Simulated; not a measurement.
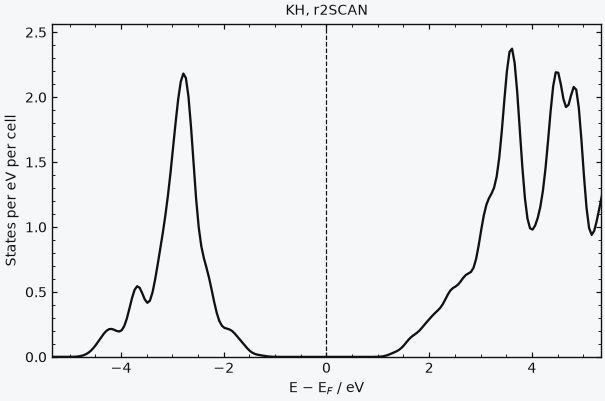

Write a caption that states what the plot shows.

Density of states of KH, space group P4/mmm (No. 123), 2 atoms in the cell, CsCl type, epitaxial (xy) strain +3.1%. DFT, r2SCAN, plane waves, PAW, no spin polarisation, 8×8×8 k mesh. Energies are counted from the Fermi level, put mid-gap where there is a gap. The curve is built from the levels of the k mesh with Gaussians 0.3 eV wide, which also blur the band edges.

There is a gap; over the k points computed it is 2.67 eV (indirect; the smallest direct gap is 4.14 eV). The upper group of valence states starts about 3.3 eV under the valence-band top (which lies at −1.3 eV on this axis), with a gap beneath it; it holds about 2 electrons a cell. Within the window shown, the tallest peak of the filled states lies 1.4 eV under the valence-band top, at about 2.2 states per eV and cell.

Cost: the r2SCAN single point behind this (2 atoms in its input) took 3.6 s of wall time on 4 threads (processor not recorded). The command was `dft run input.yaml --threads 4 --pin off --max-ram 3686MiB --backend cpu --events-out ev --progress --plain --runs-dir out`. The program was a development build.
